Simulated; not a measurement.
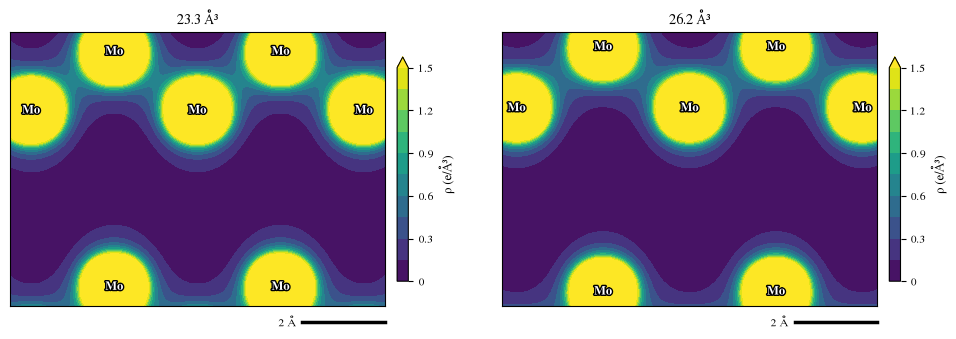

Mo. The valence charge density (pseudo) of cells scaled evenly to different volumes (given per atom above each panel), on the (11̄0) plane of each (indices in the axes of the cell below), at one length scale and on one colour scale.

A generated structure, not necessarily the stable one; computed without spin polarisation.

Level of theory: DFT, BLYP, plane waves (420 eV) with PAW, scalar-relativistic.

Core electrons are frozen (PAW), and the valence fields are smoothed inside the atomic spheres.

The largest cell:

```
Mo
1.0
     0.00000    2.97013    2.97013
     2.97013    0.00000    2.97013
     2.97013    2.97013    0.00000
Mo
2
Direct
  0.12500 0.12500 0.12500
  0.87500 0.87500 0.87500
```

| volume (Å³/atom) | Mo–Mo contact in the plane (Å) | ρ at its midpoint (e/Å³) | 
| --- | --- | --- |
| 23.29 | 2.473 | 0.639 | 
| 24.26 | 2.507 | ? | 
| 26.20 | 2.572 | 0.553 | 

### Estimate the missing row, and compare with the calculation.

Over the known rows ln ρ falls by 1.46 per Å of Mo–Mo distance (the line through the two), which gives 0.608 e/Å³ at 2.507 Å; the calculation gives 0.608 e/Å³.

Cost: 3 timed runs behind this (inputs of 2 atoms) needed 0.9 to 1.3 s of wall time each, on 2 threads of AMD EPYC 9R45 (Zen 5). Launch command: `dft run input.yaml --threads 2 --pin off --max-ram 5120MiB --backend cpu --events-out ev --progress --plain --runs-dir out`. The hosts were shared, and the program was a development build.
